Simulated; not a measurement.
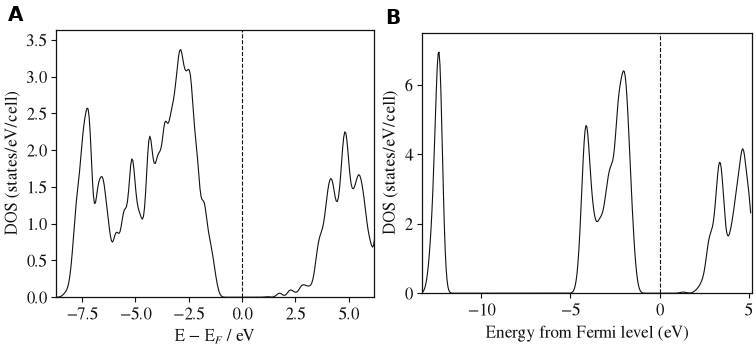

Two computed total densities of states (energies from the Fermi level, put mid-gap where there is a gap; curves built from the levels of the k mesh are broadened by Gaussians of 0.3 to 0.4 eV).

### Match each plot to its system.
1. MgSe, space group P6_3mc (No. 186), 4 atoms in the cell, wurtzite type; PBE, the program
2. GaN, space group P6_3mc (No. 186), 4 atoms in the cell, wurtzite type; r2SCAN, the program

A is 2 (GaN: gap 2.4 eV, 4 atoms in the cell); B is 1 (MgSe: gap 2.7 eV, 4 atoms in the cell).

Of two timed runs behind this, the shorter needed 1.5 s of wall time and the longer 4.8 s, on 2 to 4 threads of Intel Xeon 6975P-C (Granite Rapids), where recorded. Some shared hosts; development build.
